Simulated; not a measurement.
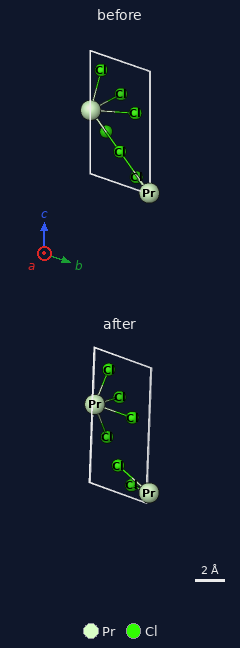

The structure of solid PrCl3 (a generated structure, set up in P1) (coarse preliminary run) before (top) and after (bottom) a relaxation, at one scale.

The picture is a ball-and-stick view of the cell of the calculation, reduced to other axes, seen along the a axis. Lengths and directions refer to the drawn axes.

Computed with DFT PBE, scalar-relativistic, plane waves, PAW; 4f electrons in the core of a trivalent norm-conserving potential.

Input file:
```yaml
crystal:
  lattice:
    - [-3.5219290929, -0.0125102677, -3.5264562282]
    - [-3.606118133, -3.6223302209, 0.0716787723]
    - [-7.1107020303, 3.4491172129, 3.6058103404]
  atoms:
    - { symbol: Pr, position: [1.0016776484, 0.9797879098, 0.008560314] }
    - { symbol: Pr, position: [0.4899716012, 0.4935577628, 0.5170233853] }
    - { symbol: Cl, position: [0.2503840469, 0.2364110675, 0.2625735321] }
    - { symbol: Cl, position: [0.6988746938, 0.7836459649, 0.7329458498] }
    - { symbol: Cl, position: [0.6199537208, 0.6734311133, 0.1005280994] }
    - { symbol: Cl, position: [0.1248316425, 0.1379988217, 0.6184309501] }
    - { symbol: Cl, position: [0.8553404591, 0.8803627222, 0.3872212179] }
    - { symbol: Cl, position: [0.4589661872, 0.3148046378, 0.8727166514] }
basis:
  ecutwfc: 660
kpoints:
  mp_grid: { grid: [4, 4, 4] }
hamiltonian:
  xc: pbe
  pseudopotentials:
    kind: paw
    paw: { Pr: "pseudopotentials/pbe/nc/lanthanide_3plus/Pr.nc.paw" }
scf:
  occupations: { method: gaussian, width: 0.1 }
  lower_state_search: "off"
output:
  forces: true
  stress: true
  eigenvalues: true
relax:
  adjacent_minimum: "off"
  f_tol: 0.025
  max_steps: 60
  cell: { stress_tol: 0.25 }
```

Run as
```bash
dft run input.yaml --threads 1 --pin off --max-ram 2560MiB --backend cpu --events-out ev --progress --plain --runs-dir out
```

Describe what moved and what it gained.

Answer. The run was cut off at its time limit before the relaxation converged, so the last structure is only a point on the way. After 4 geometry steps the energy has fallen by 205 meV per atom. The largest force component goes from 1.5 to 0.51 eV/Å. Pressure: 1.62 GPa at the start and 4.29 GPa at the end. Pr1 moves most relative to the cell: 0.66 Å along [1 2 3]. Largest moves by element: Pr 0.66 Å, Cl 0.59 Å. Cell: a 4.984 → 5.003 Å (+0.4 %), b 5.097 → 4.935 Å (−3.2 %), c 8.647 → 9.497 Å (+9.8 %), α 106.5° → 105.2°, β 90.3° → 89.9°, γ 119.1° → 121.5°. Volume +4.9 %. Near-neighbour distances that change, for instance: Pr1–Cl6 3.189 → 4.465 Å, Pr2–Cl5 3.406 → 4.461 Å, Pr2–Cl3 3.566 → 4.596 Å, Pr1–Cl4 3.482 → 4.494 Å. Near contacts open, among them: Pr1–Cl6 (3.19 → 4.47 Å), Pr2–Cl5 (3.41 → 4.46 Å). Bond angles that change, for instance: Pr1–Cl8–Pr2 104.3° → 126.1°, Pr1–Cl3–Pr1 87.7° → 107.0°, Pr1–Cl8–Pr1 111.3° → 92.6°. The space group stays P1 (No. 1).

Time and hardware: the PBE cell relaxation behind this (8 atoms in its input) was stopped at its time limit after 6.8 min of wall time on one thread of Intel Xeon at 2.5 GHz (Skylake/Cascade Lake), with a peak memory of 0.69 GiB. The host was shared with other jobs. The program was a development build.
